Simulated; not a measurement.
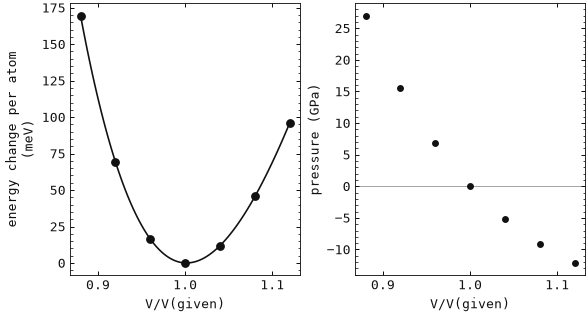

Plotted: energy change per atom and pressure against V/V(given) for Au, space group Pm-3m (No. 221).

Structure:
```
Au
1.0
     2.66734    0.00000    0.00000
     0.00000    2.66734    0.00000
     0.00000    0.00000    2.66734
Au
1
Direct
  0.00000 0.00000 0.00000
```

Method: plane-wave DFT, scalar-relativistic PAW made under PBE with cores redone for the functional, no dispersion; the given relaxed cell is scaled uniformly, energy at zero smearing counts from the unscaled cell, pressure at the given Fermi-Dirac smearing is positive in compression. Level: LDA, no spin polarisation.

- wave cutoff: 420 eV
- smearing width: 0.1 eV
- k mesh: 13×13×13

V(given) is 18.98 Å³/atom.

**What equilibrium volume and bulk modulus follow from the curve?**

A third-order Birch–Murnaghan fit gives V0 = 19.01 Å³/atom, B0 = 147 GPa and B′ = 5.5.

**What does the pressure do across the range?**

It falls from 26.99 GPa at V/V(given) 0.88 to −12.14 GPa at 1.12, and changes sign near 1.00.

Timing: 7 timed runs behind this took 0.71 to 1.2 s of wall time each (median 0.99 s), on 2 threads of Arm Neoverse V1. Launch command: `dft run input.yaml --threads 2 --pin off --max-ram 5120MiB --backend cpu --events-out ev --progress --plain --runs-dir out`. The hosts were shared with other jobs. The program was a development build.
